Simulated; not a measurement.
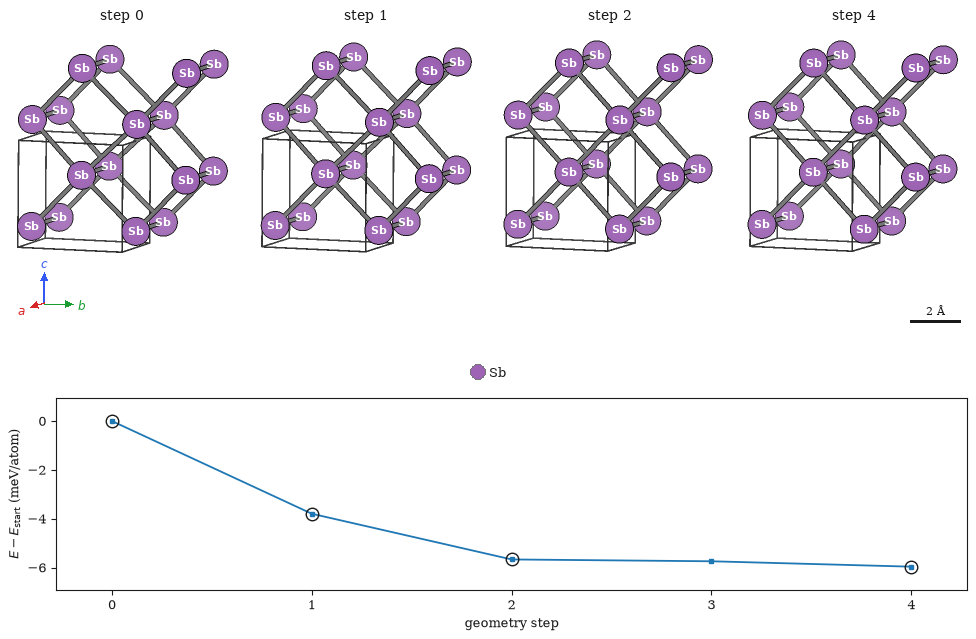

Frames of a relaxation of crystalline Sb (a generated structure, set up in P2/c), marked on the history of the run. A ball-and-stick model of the cell of the calculation, repeated 2 × 2 × 2 with one cell outlined, seen slightly off an axis.

The calculation used an electronic-structure code, DFT PBE, scalar-relativistic, plane waves, PAW.

The input:
```yaml
crystal:
  lattice:
    - [3.1278573999, 0.0, 0.0]
    - [0.0, 4.4747897004, 0.0]
    - [-0.0953437695, 0.0, 4.3153610289]
  atoms:
    - { symbol: Sb, position: [0.5, 0.2623932487, 0.25] }
    - { symbol: Sb, position: [0.5, 0.7376067513, 0.75] }
basis:
  ecutwfc: 420
kpoints:
  mp_grid: { grid: [18, 12, 14] }
hamiltonian:
  xc: pbe
scf:
  occupations: { method: gaussian, width: 0.1 }
output:
  forces: true
  stress: true
  eigenvalues: true
relax:
  adjacent_minimum: "off"
  f_tol: 0.01
  max_steps: 80
  cell: { stress_tol: 0.05 }
```

Run as
```bash
dft run input.yaml --threads 1 --pin off --max-ram 2560MiB --backend cpu --events-out ev --progress --plain --runs-dir out
```

What happens along the run?

Answer. The run was cut off at its time limit before it had confirmed the relaxation, so the last structure need not be the relaxed one. After 4 geometry steps the energy has fallen by 6.0 meV per atom. The largest force component goes from 0.11 to 0.0003 eV/Å. The pressure goes from 0.01 to 0.00 GPa. The largest moves relative to the cell, 0.055 Å, are those of Sb1 and Sb2. Sb1 goes along −b. The volume changes by −0.5 %, with a 3.128 → 3.104 Å (−0.8 %), b 4.475 → 4.389 Å (−1.9 %), c 4.316 → 4.411 Å (+2.2 %), β 91.3° → 90.0°. Among the contacts that change: Sb1–Sb2 3.030 → 3.112 Å, Sb1–Sb2 (another image) 3.189 → 3.111 Å, Sb1–Sb1 3.128 → 3.104 Å. Among the angles between lasting bonds that change: Sb2–Sb1–Sb2 85.2° → 90.3°, Sb2–Sb1–Sb2 177.2° → 180.0°, Sb2–Sb1–Sb2 92.0° → 89.7°. The space group (tolerance 0.01 Å) goes from P2/c (No. 13) to Cmmm (No. 65). From step 0 to 1: Sb atoms move most (0.02 Å), energy −3.8 meV per atom. From step 1 to 2: Sb atoms move most (0.04 Å), volume −1.2 %, energy −1.9 meV per atom. From step 2 to 4: volume +0.7 %, energy −0.3 meV per atom.

```
step  E − E(0), meV/atom  largest force component, eV/Å  pressure, GPa  volume, Å³/atom
   0                0.00                         0.1126           0.01           30.200
   1               -3.80                         0.0760          -0.12           30.179
   2               -5.67                         0.0134           0.40           29.830
   3               -5.74                         0.0030          -0.31           30.218
   4               -5.96                         0.0003           0.00           30.045
```

Run time: the PBE cell relaxation behind this (2 atoms in its input) was stopped at its time limit after 5 min of wall time on one thread of Arm Neoverse V1, with a peak memory of 1 GiB. The host was shared with other jobs. The program was a development build.
